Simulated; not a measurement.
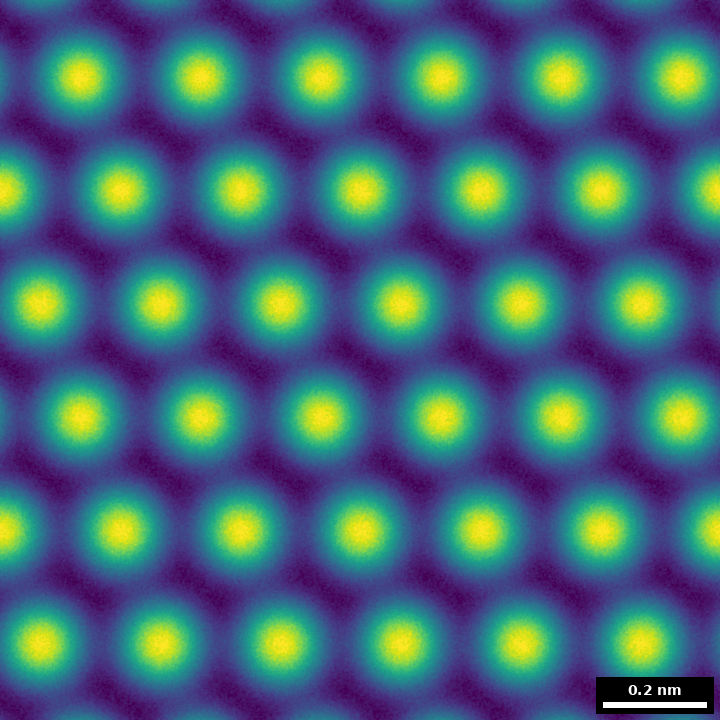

HAADF-like image of Si. Simulation: incoherent imaging, intensity Z^1.6 per atom, probe width 1.30 Å, thin sample. The probe carries 15 % of its weight in a tail 2.5 times as wide. The display is stretched by a gamma of 0.8; percentages refer to the linear signal. Shot noise was added.

Measure the repeat of the pattern.

Answer. The pattern repeats on a centred rectangular net of 2.7 × 3.8 Å.

Which plane group does this projection have?

Answer. c2mm: perpendicular mirror lines on a centred net, with further twofold points between them.

How many columns does the smallest repeating cell hold, and how many levels of brightness?

Answer. 1 column in the primitive cell of 5.1 Å², all of one brightness.

The crystal is Si (Fm-3m, No. 225) seen along [110]. Atomic positions: the end point of a relaxation with DFT, LDA (PW92), plane waves (420 eV) with PAW, scalar-relativistic; the starting structure was generated, so it need not be a known form of this composition.

The run behind this took 1.5 s on 2 threads of Arm Neoverse V2. The host was shared with other jobs. The program was a development build.
